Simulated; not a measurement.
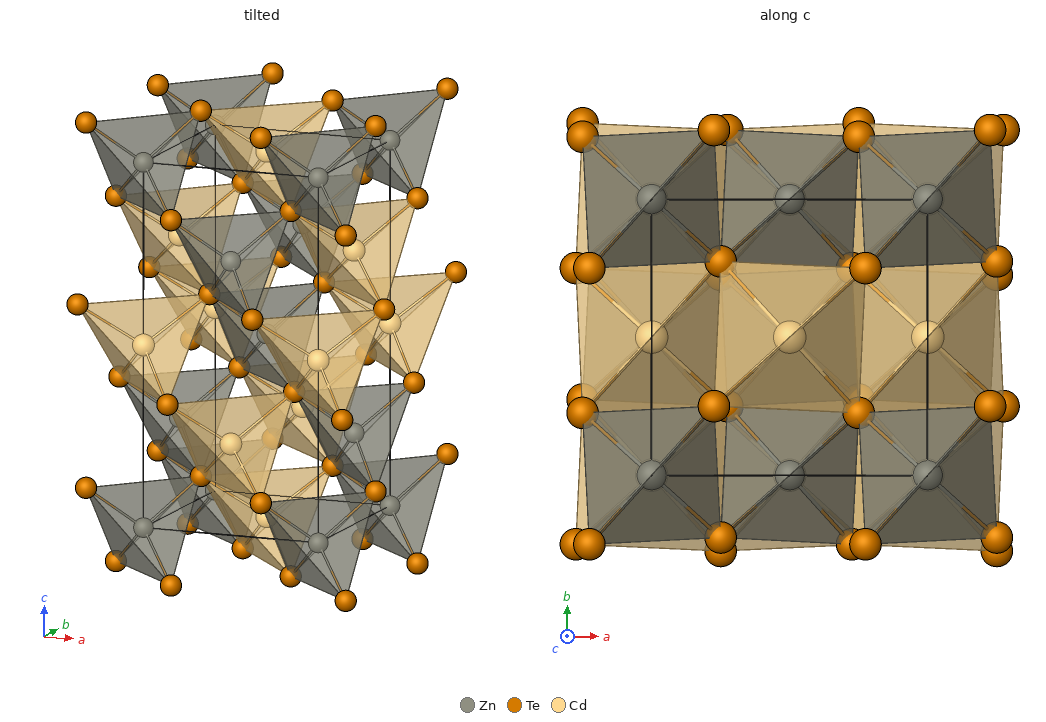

We look at a polyhedral model of the crystal slightly off an axis and along the c axis. The conventional unit cell is outlined; an atom on or near a face, edge or corner is repeated at each equivalent position. Some atoms of the next cells are drawn as well.

ZnCdTe₂, chalcopyrite, space group I-42d (No. 122), a = 6.353 Å, b = 6.353 Å, c = 12.573 Å, α = 90.00°, β = 90.00°, γ = 90.00°. The initial geometry was a structure type filled with these elements by a generator (whether the compound takes this form wasn't checked). Earlier steps of the study, as a rule a relaxation of our own, may have changed the cell and positions, so they can lie some per cent off the listed ones. It was run through an electronic-structure code as a DFT input.

This one geometry was computed with an electronic-structure code (DFT, plane waves, PAW) at five levels of theory: PBE, PBE0, PBE with spin-orbit coupling, r2SCAN and HSE06. It was relaxed beforehand with r2SCAN.

Question: How does the band gap change with the level of theory?

Answer: PBE with spin-orbit coupling: a gap of 0.62 eV, direct; PBE: a gap of 0.89 eV, direct; r2SCAN: a gap of 1.42 eV, direct; HSE06: a gap of 1.81 eV, direct; PBE0: a gap of 2.40 eV, direct.

Question: Collect the results in a table.

Answer:
| level | cutoff (eV) | k-mesh of the run's cell | gap (eV) | pressure (GPa) |
| --- | --- | --- | --- | --- |
| PBE | 420 | 6×6×6 | 0.89 | 1.2 |
| PBE0 | 420 | 4×4×4 | 2.40 | 0.2 |
| PBE with spin-orbit coupling | 420 | 6×6×6 | 0.62 | 1.3 |
| r2SCAN | 500 | 6×6×6 | 1.42 | 0.0 |
| HSE06 | 420 | 4×4×4 | 1.81 | 0.4 |

Gaps are taken on the k-mesh, the band path or extra points of each run.

Time and hardware: 5 timed runs behind this (inputs of 8 atoms) took 16 s to 2.2 min of wall time each (median 48 s), on 2 threads of AMD EPYC 7R13 (Zen 3), plus one NVIDIA H100 GPU for 3 of the runs. Of these: r2SCAN single point, 44 s on 2 threads; PBE band structure, 48 s on 2 threads; HSE06 single point, 2.2 min on one NVIDIA H100 GPU, with 2 threads; PBE0 single point, 2.2 min on one NVIDIA H100 GPU, with 2 threads. The times give a sense of scale, and aren't a controlled comparison. The hosts were shared, and the program was a development build.
